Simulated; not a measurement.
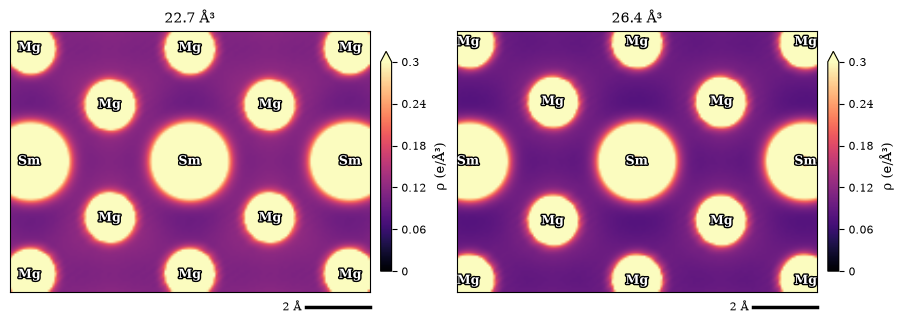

SmMg3. The valence electron density of cells scaled evenly to different volumes (given per atom above each panel), on the (011̄) plane of each (indices in the axes of the cell below), at one length scale and on one colour scale.

A generated structure, not necessarily the stable one; computed without spin polarisation; no Hubbard U on the f states and no spin–orbit coupling.

The calculation used an electronic-structure code, DFT PBE, scalar-relativistic, plane waves, PAW; 4f electrons in the core of a trivalent norm-conserving potential.

The largest cell:

```
Sm Mg
1.0
     0.00000    3.75281    3.75281
     3.75281    0.00000    3.75281
     3.75281    3.75281    0.00000
Sm Mg
1 3
Cartesian
  0.0000 0.0000 0.0000
  1.8764 1.8764 1.8764
  5.6292 5.6292 5.6292
  3.7528 3.7528 3.7528
```

| volume (Å³/atom) | Mg–Mg contact in the plane (Å) | ρ at its midpoint (e/Å³) | pressure (GPa) | 
| --- | --- | --- | --- |
| 22.69 | 3.089 | 0.116 | 4.5 | 
| 24.93 | 3.188 | ? | ? | 
| 26.43 | 3.250 | 0.097 | −2.1 | 

Question: Estimate the missing row, and compare with the calculation.

Answer: Over the known rows ln ρ falls by 1.11 per Å of Mg–Mg distance (the line through the two), which gives 0.104 e/Å³ at 3.188 Å; the calculation gives 0.104 e/Å³. For the pressure, a straight line in volume between the neighbouring rows gives 0.5 GPa; the calculation gives 0.0, lower because pressure rises ever faster on compression.

Time and hardware: 3 timed runs behind this (PBE single point; inputs of 4 atoms) needed 2.6 to 6.1 s of wall time each, on one thread of AMD EPYC 9R45 (Zen 5). Launch command: `dft run input.yaml --threads 1 --pin off --max-ram 2816MiB --backend cpu --events-out ev --progress --plain --runs-dir out`. The hosts were shared, so the times are rough. The program was a development build.
